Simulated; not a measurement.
System: Na3TaO4.

```cif
data_structure
_symmetry_space_group_name_H-M 'P 1'
_symmetry_Int_Tables_number 1
_cell_length_a 5.5458
_cell_length_b 6.3565
_cell_length_c 5.3181
_cell_angle_alpha 90.000
_cell_angle_beta 109.439
_cell_angle_gamma 90.000
_cell_volume 176.79
loop_
_atom_site_label
_atom_site_type_symbol
_atom_site_fract_x
_atom_site_fract_y
_atom_site_fract_z
_atom_site_occupancy
Na1 Na 0.00000 0.37862 0.75000 1
Na2 Na 0.00000 0.62138 0.25000 1
Na3 Na 0.50000 0.60687 0.75000 1
Na4 Na 0.50000 0.12494 0.75000 1
Na5 Na 0.50000 0.39313 0.25000 1
Na6 Na 0.50000 0.87506 0.25000 1
Ta1 Ta 0.00000 0.14283 0.25000 1
Ta2 Ta 0.00000 0.85717 0.75000 1
O1 O 0.79341 0.10381 0.49359 1
O2 O 0.20659 0.10381 0.00641 1
O3 O 0.77079 0.34297 0.03343 1
O4 O 0.22921 0.34297 0.46657 1
O5 O 0.20659 0.89619 0.50641 1
O6 O 0.79341 0.89619 0.99359 1
O7 O 0.77079 0.65703 0.53343 1
O8 O 0.22921 0.65703 0.96657 1
```

Space group P2/c; a generated structure, not necessarily the stable one; changed on purpose from its base cell (volume × 0.88, shape and atoms relaxed); computed pressure about 12 GPa in this cell.

Method: DFT PBE, scalar-relativistic, plane waves, PAW.

Q: What can the converged valence pseudo-density and electron localisation function tell about the bonding?

A: Ta–O (1.89 Å): ρ at the midpoint is about 1.2 e/Å³; the ELF peaks at about 0.80 in the valence shell of O, 0.6 Å from its nucleus, and drops to about 0.25 between the two atoms; no localised pair shows between them.
Na–O (2.22 Å): ρ at the midpoint is about 0.22 e/Å³; the ELF peaks at about 0.85 in the valence shell of O, 0.6 Å from its nucleus, and is about 0.10 at the midpoint; a closed-shell, largely ionic contact.
Ta–O (2.14 Å): the density is about 0.61 e/Å³ at the midpoint; the ELF peaks at about 0.80 in the valence shell of O, 0.6 Å from its nucleus, and drops to about 0.20 between the two atoms; no shared electron pair shows on this line.
Na–O (2.24 Å): the density is about 0.21 e/Å³ at the midpoint; the ELF peaks at about 0.85 in the valence shell of O, 0.6 Å from its nucleus, and is about 0.10 at the midpoint (a largely ionic contact).

Q: Does the calculation make it a metal, or give it a gap?

A: It is gapped, with a Kohn–Sham gap of 4.7 eV on the k-point mesh (the band edges may lie off the mesh, which would make the gap smaller).

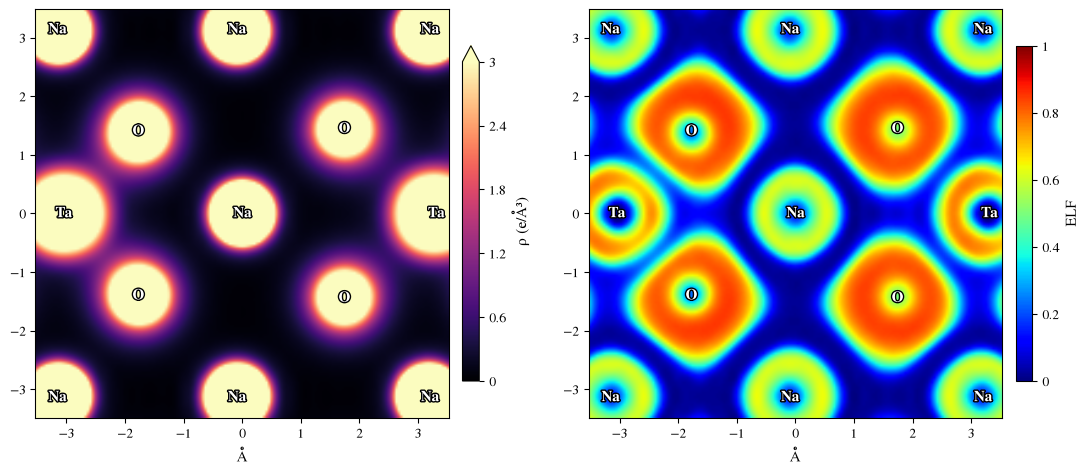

Computed valence pseudo-density and electron localisation function on the (101̄) plane of the conventional cell, in this order. 

Core electrons are frozen (PAW), and the valence fields are smoothed inside the atomic spheres.

Timing: the PBE fixed-volume relaxation behind this (16 atoms in its input) took 1.9 min of wall time on one thread of Intel Xeon 6975P-C (Granite Rapids), with a peak memory of 0.74 GiB. Launch command: `dft run input.yaml --threads 1 --pin off --max-ram 2560MiB --backend cpu --events-out ev --progress --plain --runs-dir out`. The host was shared, and the program was a development build.
